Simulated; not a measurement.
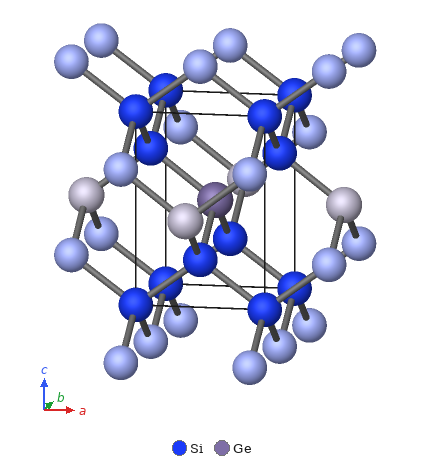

Shown here is a ball-and-stick view of the crystal, taken slightly off an axis. One conventional unit cell is outlined, and atoms on its boundary appear in each equivalent place. The first bonded neighbours in the surrounding cells are also shown, in fainter colours.

Si₃Ge, space group P-4m2 (No. 115), a = 3.888 Å, b = 3.888 Å, c = 5.761 Å, α = 90.00°, β = 90.00°, γ = 90.00°. It goes back to a structure type filled with these elements by a generator (whether the compound takes this form wasn't checked). The cell was then strained or its atoms displaced on purpose. The program was used for an electronic-structure calculation on it.

This one geometry was computed with an electronic-structure code (DFT, plane waves, PAW) at three levels of theory: r2SCAN, PBE and HSE06. It was relaxed with r2SCAN and then strained.

Which level gives the highest pressure at this volume, and what does that say about its equilibrium volume?

Answer. Highest: PBE (-2.2 GPa), which points to the largest equilibrium volume. Lowest, with the smallest volume: r2SCAN (-4.1 GPa) and HSE06 (-4.0 GPa). Levels within 0.5 GPa of each other can't be told apart.

How does the band gap change with the level of theory?

Answer. PBE: a gap of 0.23 eV, indirect; r2SCAN: a gap of 0.39 eV, indirect; HSE06: a gap of 0.78 eV, indirect.

Collect the results in a table.

Answer.
| level | cutoff (eV) | k-mesh of the run's cell | gap (eV) | pressure (GPa) |
| --- | --- | --- | --- | --- |
| r2SCAN | 500 | 6×6×6 | 0.39 | -4.1 |
| PBE | 420 | 6×6×6 | 0.23 | -2.2 |
| HSE06 | 420 | 4×4×4 | 0.78 | -4.0 |

Gaps are taken on the k-mesh, the band path or extra points of each run.

Wall time of the runs with 4 atoms in the input: PBE single point, 4 s; r2SCAN single point, 9.6 s; HSE06 single point, 62 s. They ran on 4 threads (processor not recorded). The times give a sense of scale, and aren't a controlled comparison. The program was a development build.
